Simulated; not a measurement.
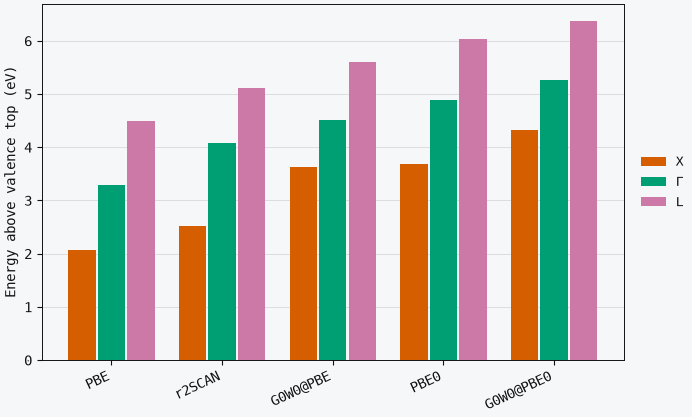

Lowest conduction level at each named k point, counted from the valence-band top at Γ, by several methods on one cell of rocksalt CaSe, space group Fm-3m, 2 atoms in the primitive cell, relaxed with r2SCAN; cubic a = 5.935 Å. All runs are without spin-orbit coupling and carry no moments.

Q: Does G0W0@PBE shift these levels rigidly from PBE?

A: The shifts are +1.56 eV at X, +1.22 eV at Γ and +1.10 eV at L: a spread of 0.46 eV on a mean of 1.29 eV, so one shift doesn't describe them. Over all 11 corrected points, named or not, the shifts from that run's own start go from +1.09 to +2.00 eV.

Q: How do the methods rank at X?

A: From low to high: PBE 2.06, r2SCAN 2.52, G0W0@PBE 3.62, PBE0 3.68, G0W0@PBE0 4.32 eV. Too close to rank are G0W0@PBE against PBE0.

Q: Do the methods agree on which of these conduction levels is lowest?

A: Yes: all put it at X.

```csv
method,program,X (eV),Γ (eV),L (eV)
PBE,unnamed code,2.06,3.29,4.50
r2SCAN,unnamed code,2.52,4.08,5.11
G0W0@PBE,unnamed code,3.62,4.51,5.60
PBE0,unnamed code,3.68,4.89,6.04
G0W0@PBE0,unnamed code,4.32,5.27,6.38
```

Settings. PBE: built-in PAW set, 8×8×8 k mesh, 420 eV cutoff, Fermi-Dirac smearing of 0.02 eV. r2SCAN: built-in PAW set, 8×8×8 k mesh, 500 eV cutoff, fixed occupations. G0W0@PBE: PBE, built-in PAW set, 6×6×6 k mesh, 420 eV cutoff, fixed occupations, G0W0 with empty bands 118, screening cutoff 100 eV and frequency treatment contour deformation. PBE0: built-in PAW set, 6×6×6 k mesh, 420 eV cutoff, fixed occupations. G0W0@PBE0: PBE0, built-in PAW set, 6×6×6 k mesh, 420 eV cutoff, fixed occupations, G0W0 with empty bands 286, screening cutoff 180 eV and frequency treatment contour deformation.

These are five of the 9 methods that were run on this cell. Spin-orbit coupling is left out, which matters for Se. r2SCAN, PBE0 and G0W0@PBE0: the PAW data sets were made with another functional. LDA, GGA and most meta-GGA functionals understate gaps. G0W0@PBE and G0W0@PBE0: the k mesh is thin for GW. PBE0: the k mesh is thin for exact exchange. The GW runs differ in bands or cutoffs. The GW values are at finite bands, cutoffs and mesh, short of the basis limit.

Run times: 5 timed runs behind this (inputs of 2 atoms) took 1.6 to 58 s of wall time each (median 11 s), on 2 threads of AMD EPYC 7R13 (Zen 3) or Arm Neoverse V1, plus one NVIDIA H100 GPU for 2 of the runs. Among them: PBE band structure, 1.6 s on 2 threads; r2SCAN single point, 2.8 s on 2 threads; PBE0 single point, 58 s on 2 threads. Launch command of the longest: `dft run input.yaml --threads 2 --pin off --max-ram 2211MiB --backend cpu --events-out ev --progress --plain --runs-dir out`. Each time covers all that its run computed. The hosts were shared, and the program was a development build.
